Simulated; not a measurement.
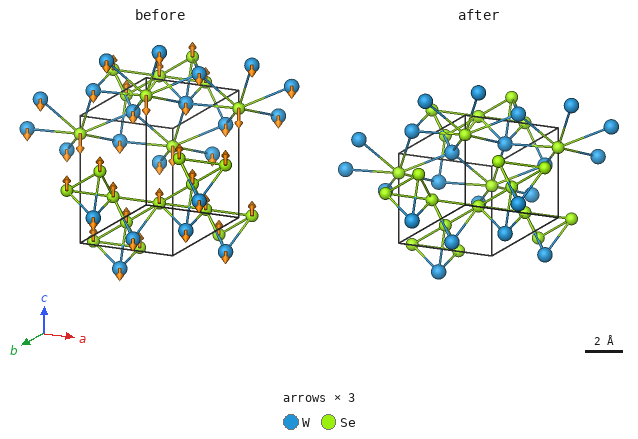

The structure of solid WSe2 (a generated structure, set up in P6mm) before (left) and after (right) a relaxation, at one scale. The orange arrows give the displacements (the part carried along by the change of the cell is left out), 3 times their true length.

Style: ball-and-stick. Shown: the cell of the calculation, from a free direction.

These are results of DFT PBE, scalar-relativistic, plane waves, PAW, not measurements. Set-up: plane-wave cutoff 420 eV; k-point mesh 12 × 12 × 6; occupations gaussian; smearing width 0.1 eV; no spin polarisation; cell and atoms relaxed; force threshold 0.01 eV/Å; at most 80 steps.

What changed between the two?

Answer. The energy falls by 0.124 eV per cell of the calculation in 15 accepted moves (21 points after the start). Largest force component: 0.038 eV/Å at the start, 0.00023 eV/Å at the end. The pressure goes from 0.11 to −0.01 GPa. The line search rejected the trial steps at points 3, 4, 6, 14, 17 of the run, counted from 0. The SCF was repeated once at an unchanged geometry on a basis and grid sized afresh for the cell, which shifted the energy by 2.7 meV per cell of the calculation at most. A Se atom moves most relative to the cell: 0.45 Å along −c. By element the largest moves are Se 0.45 Å, W 0.27 Å. Cell: a = b 5.176 → 5.200 Å (+0.5 %), c 8.296 → 5.852 Å (−29.5 %). Volume −28.8 %. Among the contacts that change: W–W 2.988 → 3.002 Å, Se–Se 2.588 → 2.600 Å, Se–W 3.114 → 3.105 Å. Among the angles between lasting bonds that change: W–Se–W 147.3° → 150.5°. The space group stays P6mm (No. 183). The run took 22 min on 1 thread of AMD EPYC 7R43 64-Core Processor (Zen 3), on a shared host, peak memory 0.92 GiB.
